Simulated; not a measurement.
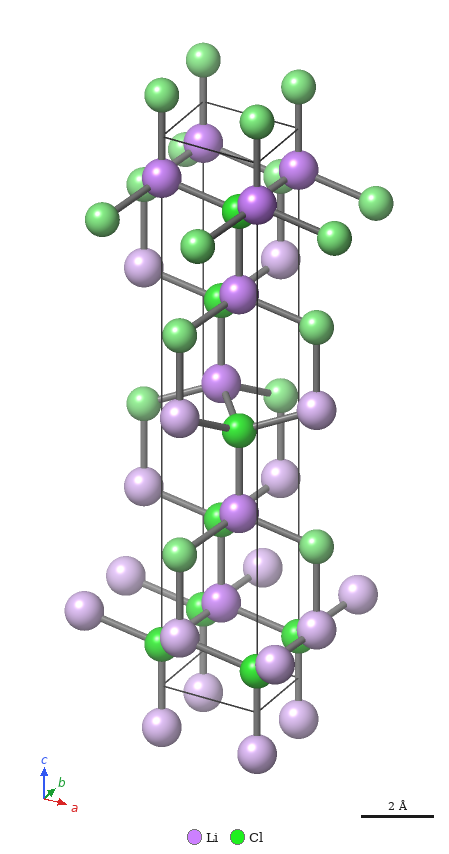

The image is a ball-and-stick drawing of a crystal, viewed slightly off an axis. The wireframe shows the conventional unit cell. Bonded neighbours in the next cells are drawn too, in fainter colours.

LiCl, space group P3m1 (No. 156), a = 3.908 Å, b = 3.908 Å, c = 15.845 Å, α = 90.00°, β = 90.00°, γ = 120.00°. The model was built from a structure type filled with these elements by a generator (whether the compound takes this form wasn't checked). Earlier steps of the study may have refined or changed the cell and positions. It went into a calculation with the program.

This one geometry was computed with an electronic-structure code (DFT, plane waves, PAW) at three levels of theory: r2SCAN, PBEsol and PBE.

**How does the band gap change with the level of theory?**

PBEsol: a gap of 5.75 eV, direct; PBE: a gap of 5.95 eV, direct; r2SCAN: a gap of 6.61 eV, direct.

**Collect the results in a table.**

| level | cutoff (eV) | k-mesh of the run's cell | gap (eV) | pressure (GPa) |
| --- | --- | --- | --- | --- |
| r2SCAN | 500 | 6×6×2 | 6.61 | -0.6 |
| PBEsol | 420 | 6×6×2 | 5.75 | -0.9 |
| PBE | 420 | 6×6×2 | 5.95 | 0.0 |

Gaps are taken on the k-mesh, the band path or extra points of each run.

Wall-clock times with 10 atoms in the input: PBEsol single point, 3 min; PBE single point, 3.1 min; r2SCAN single point, 4.2 min. They ran on one thread of Arm Neoverse V1. Each time covers all that its run computed. The hosts were shared with other jobs. The program was a development build.
